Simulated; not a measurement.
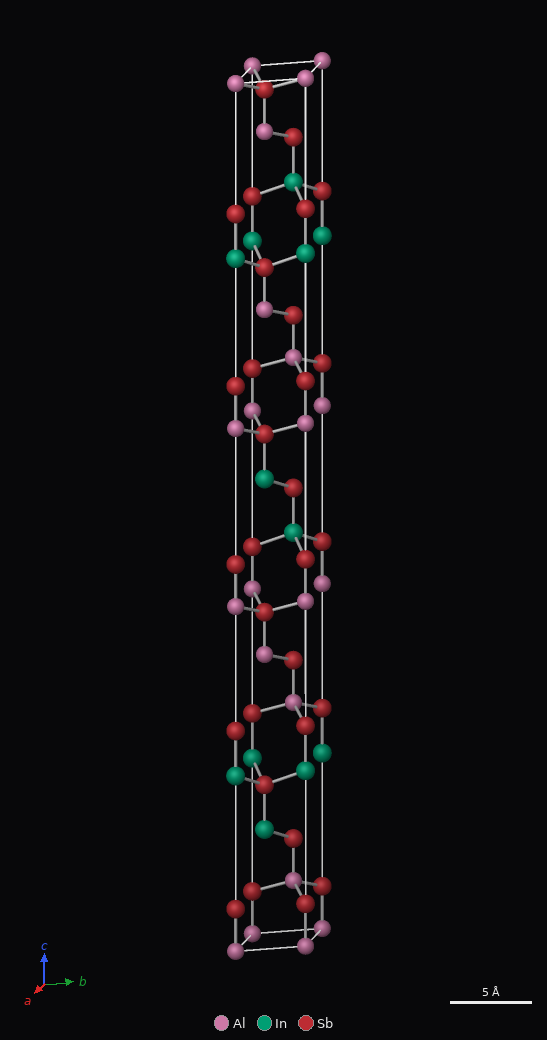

Shown here is a ball-and-stick view of the crystal, taken slightly off an axis. One conventional unit cell is framed, with atoms on its boundary repeated. Cell: a = 4.51 Å, b = 4.51 Å, c = 55.39 Å, α = 90.00°, β = 90.00°, γ = 120.00°.

Origin of the cell: a structure type filled with these elements by a generator (whether the compound takes this form wasn't checked). Earlier steps of the study, as a rule a relaxation of our own, may have changed the cell and positions, so they can lie some per cent off the listed ones. The program was used for an electronic-structure calculation on it.

Q: Characterise what is shown.

A: Formula: Al$_{3}$In$_{2}$Sb$_{5}$. Space group: R3m (No. 160). Lattice: rhombohedral (trigonal R). Content of the cell: 9 Al, 6 In, 15 Sb (Z = 3). Each Al has four Sb in a tetrahedral arrangement at about 2.7 Å. Each In atom has four Sb in a tetrahedral arrangement at about 2.8 to 2.9 Å around it. Counting contacts within bonding distance, the coordination numbers are Sb 4. The bonds build a three-dimensional framework.

The calculation used DFT PBE, scalar-relativistic, plane waves, PAW, with an energy cutoff of 420 eV, k-points about 0.13 Å⁻¹ apart, Gaussian smearing of 0.01 eV, no spin polarisation.

Q: How large a gap does the method give, if there is one?

A: A semiconductor at this level, with a gap of 0.25 eV, direct.

Q: Predict the Bader charges.

A: Al +1.57 e; In +0.46 e; Sb -1.57 to -0.46 e.

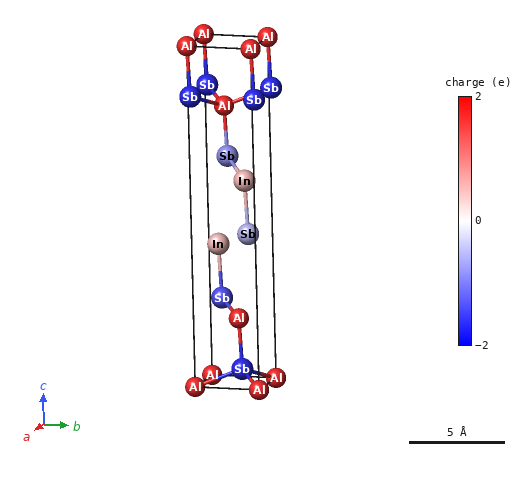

The atoms coloured by those charges. The run's cell of 10 atoms is drawn in a reduced setting, so axes and origin can differ from the first picture.

Q: Is the structure relaxed at this level of theory?

A: Yes. All forces vanish to within 0.01 eV/Å. The pressure is 0.0 GPa, close to zero.

Time and hardware: the PBE single point behind this (10 atoms in its input) took 11 min of wall time on 4 threads of Arm Neoverse V1, with a peak memory of 5.4 GiB. Command: `dft run input.yaml --threads 4 --pin off --max-ram 8192MiB --backend cpu --events-out ev --progress --plain --runs-dir out`. The host was shared with other jobs. The program was a development build.
